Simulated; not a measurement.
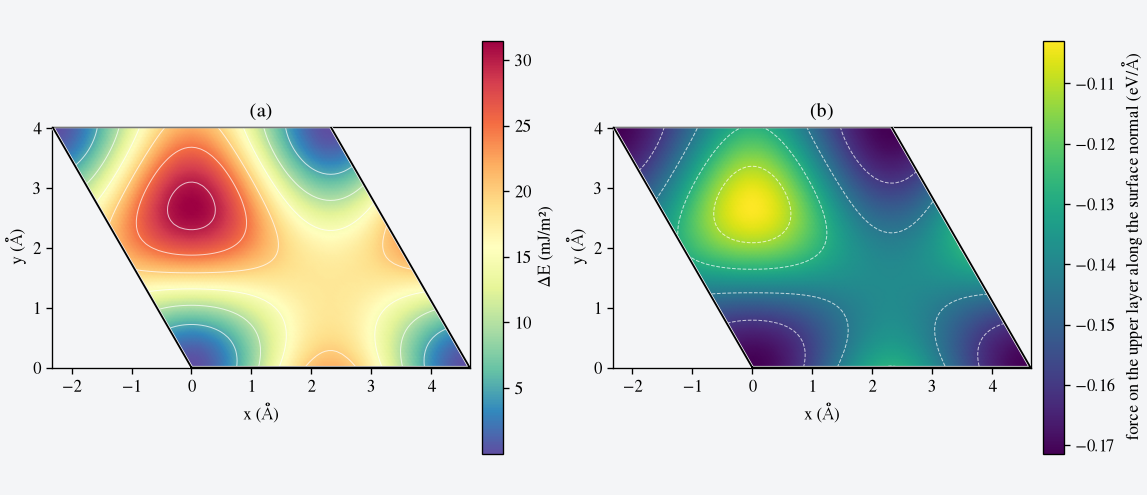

A bilayer of two InSb sheets of the honeycomb type, the upper one turned by 180 degrees about the normal (4 atoms in the cell). The upper layer of a bilayer is slid over the lower one; relaxed at each slide: nothing; the origin of the map has Sb4 above In1; the distance between the facing planes is held at 4.35 Å. Places are given modulo a cell vector. The map is drawn in real space over the plane of the slide. The scan uses a 9 × 9 grid; 19 points were computed and 62 follow by symmetry. Energies: mJ/m², counted from the lowest grid point. At a held distance the lowest stacking need not be the one that binds best once the distance relaxes. Theory: DFT PBE+D3(BJ), scalar-relativistic, plane waves, PAW. Settings: cutoff 420 eV, k-mesh 6×6×1, gaussian smearing 0.05 eV, no spin polarisation.

Panel (a) is the energy and panel (b) the computed force on the upper layer along the surface normal on the same grid.

The picture shows a smooth colour map with a few white contour lines, the outline of one cell of the plane. Between grid points the surface is interpolated.

### How does the force on the upper layer along the surface normal vary over the map, and what is it at the lowest grid point?

It runs from −0.17 eV/Å at (0/9, 0/9) of the cell vectors to −0.10 eV/Å at (3/9, 6/9) of the cell vectors. At the lowest grid point, (0/9, 0/9) of the cell vectors, it is −0.17 eV/Å.

PAW datasets: the set soft_1.

Cost: the run behind this (4 atoms in its input) took 5.8 min on one thread of Intel Xeon Platinum 8259CL (Skylake/Cascade Lake). The command was `dft run input.yaml --threads 1 --pin off --max-ram 3072MiB --backend cpu --events-out ev --progress --plain --runs-dir out`. The host was shared, so the time is rough. The program was a development build.
